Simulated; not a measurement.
# VN (rocksalt type): the cost of one run

Method: DFT, PBE, PAW with the program's default frozen-core files, scalar-relativistic.

### 1 The starting structure

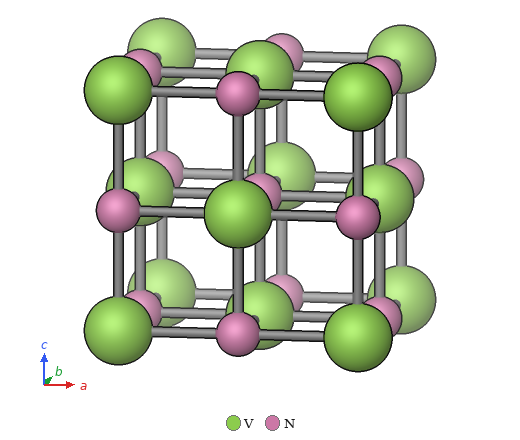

The starting structure, seen slightly off an axis (vanadium green, nitrogen pink). Atoms on the faces are drawn again on the opposite ones. The cell drawn here is the conventional one.

Structure file:

```
CELL_PARAMETERS angstrom
0.00000 2.15443 2.15443
2.15443 0.00000 2.15443
2.15443 2.15443 0.00000
ATOMIC_POSITIONS crystal
V 0.00000 0.00000 0.00000
N 0.50000 0.50000 0.50000
```

Atoms are numbered in the order of the input: V1, N2.

### 2 Cell relaxed at zero pressure, PAW

Input file input.yaml:

```yaml
crystal:
  lattice:
    - [0.0, 2.15443469, 2.15443469]
    - [2.15443469, 0.0, 2.15443469]
    - [2.15443469, 2.15443469, 0.0]
  atoms:
    - { symbol: V, position: [0.0, 0.0, 0.0] }
    - { symbol: "N", position: [0.5, 0.5, 0.5] }
kpoints:
  mp_grid: { grid: [16, 16, 16] }
scf:
  occupations: { method: fermi_dirac, width: 0.1 }
hamiltonian:
  xc: pbe
  pseudopotentials: { kind: paw }
output:
  forces: true
  stress: true
relax:
  f_tol: 0.005
  max_steps: 40
  cell: {}
```

The run is started by

```bash
$ dft run input.yaml --threads 1 --pin off --max-ram 3584MiB --backend cpu --events-out ev --progress --plain --runs-dir out
```

**Question.** How long does this run take on 1 thread of Arm Neoverse V1, shared host, and how much memory does it need?

About 20 s, with a peak of 0.37 GiB.
